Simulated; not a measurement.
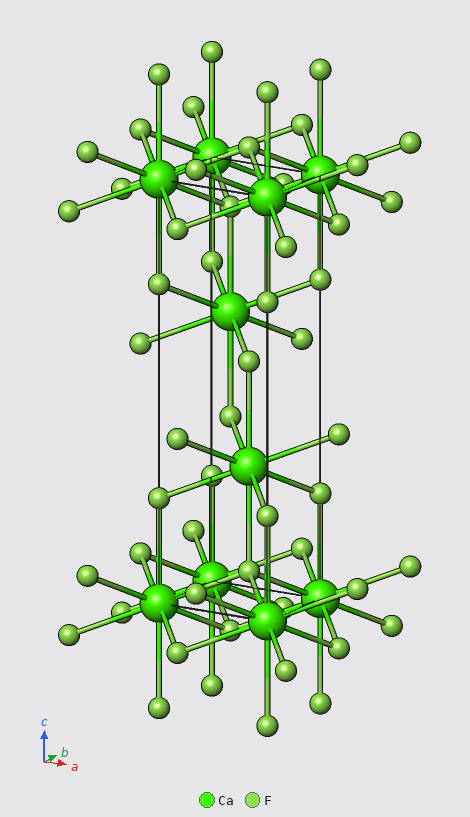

The structure above is drawn in ball-and-stick style and viewed slightly off an axis. Atoms at the boundary of the conventional unit cell (the box) are drawn once for each face, edge or corner they touch. A few atoms beyond the faces are included.

CaF$_{2}$, space group R-3m (No. 166), a = 3.73 Å, b = 3.73 Å, c = 9.72 Å, α = 90.00°, β = 90.00°, γ = 120.00°.

Run with G0W0 on PBE, plane waves, PAW and these settings: a cutoff energy of 420 eV, k-points about 0.51 Å⁻¹ apart, no spin polarisation.

### What does the calculation say: metal or gapped?

An insulator with a GW gap of 10.68 eV on the k-mesh; by the Kohn–Sham levels that the GW step starts from, with a gap of 7.56 eV, indirect; the smallest direct gap is 7.77 eV.

The cell started as a structure type filled with these elements by a generator (whether the compound takes this form wasn't checked). Earlier steps of the study may have refined or changed the cell and positions. It went into a calculation with the program.

The run behind this (3 atoms in its input) took 5 s (wall time) on one NVIDIA H100 GPU, with 2 threads of AMD EPYC 7R13 (Zen 3). The host was shared with other jobs. The program was a development build.
